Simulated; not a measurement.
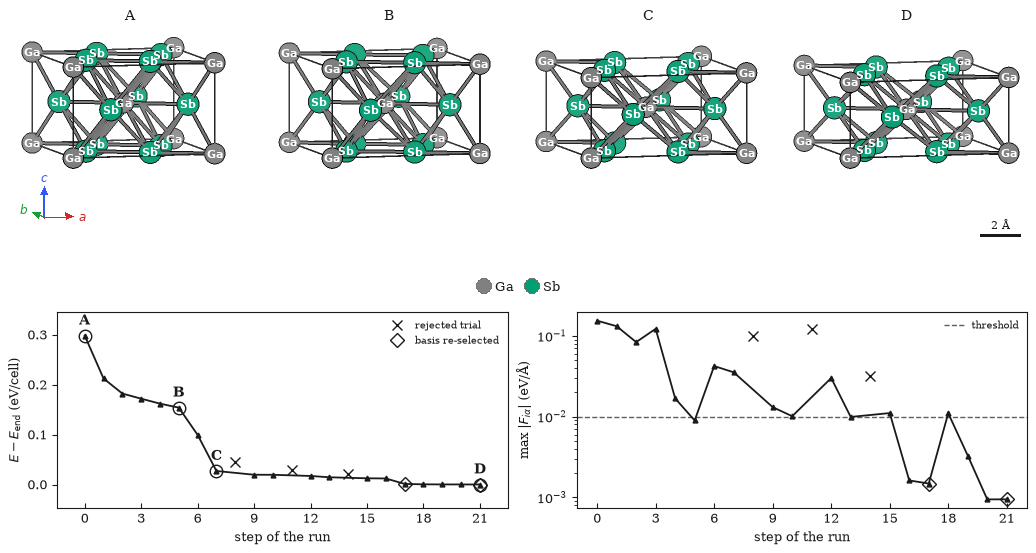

Frames of a relaxation of solid GaSb4 (a generated structure, set up in I4/m), marked on the history of the run. A ball-and-stick model of the conventional cell (2 times the calculation's cell), seen slightly off an axis. Lengths and directions refer to the drawn axes.

These are results of DFT PBE, scalar-relativistic, plane waves, PAW, not measurements.

The input:
```yaml
crystal:
  lattice:
    - [-3.69144582, 3.69144582, 2.29188388]
    - [3.69144582, -3.69144582, 2.29188388]
    - [3.69144582, 3.69144582, -2.29188388]
  atoms:
    - { symbol: Ga, position: [0.0, 0.0, 0.0] }
    - { symbol: Sb, position: [0.60341642, 0.20474353, 0.80815995] }
    - { symbol: Sb, position: [0.39658358, 0.79525647, 0.19184005] }
    - { symbol: Sb, position: [0.20474353, 0.39658358, 0.60132711] }
    - { symbol: Sb, position: [0.79525647, 0.60341642, 0.39867289] }
basis:
  ecutwfc: 420
kpoints:
  mp_grid: { grid: [10, 10, 10] }
hamiltonian:
  xc: pbe
scf:
  occupations: { method: gaussian, width: 0.1 }
output:
  forces: true
  stress: true
  eigenvalues: true
relax:
  adjacent_minimum: "off"
  f_tol: 0.01
  max_steps: 80
  cell: { stress_tol: 0.05 }
```

Run as
```bash
dft run input.yaml --threads 1 --pin off --max-ram 2560MiB --backend cpu --events-out ev --progress --plain --runs-dir out
```

> What happens along the run?

The largest moves relative to the cell, 0.015 Å, are those of Sb2, Sb3, Sb4 and Sb5. Sb4 goes along [−2 1 0]. Ga stays in place. Cell: a = b 7.383 → 8.268 Å (+12.0 %), c 4.584 → 3.816 Å (−16.7 %). Volume +4.4 %. Near-neighbour distances that change, for instance: Sb2–Sb3 3.387 → 3.794 Å, Sb2–Sb4 3.266 → 3.672 Å, Ga1–Sb2 3.295 → 3.675 Å, Sb2–Sb3 (another image) 3.222 → 3.156 Å. Among the angles between lasting bonds that change: Sb2–Sb4–Sb2 87.5° → 70.8°, Sb2–Sb4–Sb5 90.9° → 107.4°, Sb5–Sb4–Sb5 90.7° → 74.4°. The space group stays I4/m (No. 87). Over 16 accepted moves (21 points after the start) the energy falls by 0.298 eV per cell of the calculation. Largest force component: 0.15 eV/Å at the start, 0.00095 eV/Å at the end. The pressure goes from 3.40 to −0.02 GPa. The line search rejected the trial steps at points 8, 11, 14 of the run, counted from 0. At 2 points the geometry stayed and the basis and grid were re-selected for the new cell (energy shift of 11.0 meV per cell of the calculation at most each time). Energy changes below include the shifts from bases selected anew. From step 0 to 5: Sb atoms move most (0.11 Å), volume +7.0 %, energy −0.144 eV per cell of the calculation. From step 5 to 7: Sb atoms move most (0.08 Å), volume −0.5 %, energy −0.127 eV per cell of the calculation. From step 7 to 21: Sb atoms move most (0.11 Å), volume −2.0 %, energy −27.0 meV per cell of the calculation.

```
step  E − E(0), meV/atom  largest force component, eV/Å  pressure, GPa  volume, Å³/atom                      note
   0                0.00                         0.1540           3.40           24.985                          
   1              -17.18                         0.1316          -1.36           27.223                          
   2              -23.22                         0.0836          -0.37           26.754                          
   3              -25.27                         0.1221           0.88           26.466                          
   4              -27.25                         0.0168           0.18           26.651                          
   5              -28.87                         0.0090           0.02           26.729                          
   6              -39.77                         0.0423          -0.13           26.758                          
   7              -54.24                         0.0354           0.02           26.606                          
   8              -50.62                         0.0995          -0.07           26.561                  rejected
   9              -55.74                         0.0131          -0.24           26.671                          
  10              -55.75                         0.0101          -0.26           26.670                          
  11              -53.71                         0.1199           1.18           25.696                  rejected
  12              -56.23                         0.0300          -0.08           26.313                          
  13              -56.75                         0.0099          -0.02           26.154                          
  14              -55.55                         0.0321           0.36           25.554                  rejected
  15              -57.16                         0.0111          -0.03           26.032                          
  16              -57.23                         0.0016           0.02           25.980                          
  17              -59.42                         0.0015           0.22           25.980  same geometry, new basis
  18              -59.57                         0.0110          -0.09           26.069                          
  19              -59.61                         0.0033           0.08           26.035                          
  20              -59.62                         0.0009          -0.02           26.084                          
  21              -59.64                         0.0009          -0.02           26.084  same geometry, new basis
```

Cost: the PBE cell relaxation behind this (5 atoms in its input) took 37 min on one thread of Intel Xeon at 2.5 GHz (Skylake/Cascade Lake), with a peak memory of 0.86 GiB. The host was shared, so the time is rough. The program was a development build.
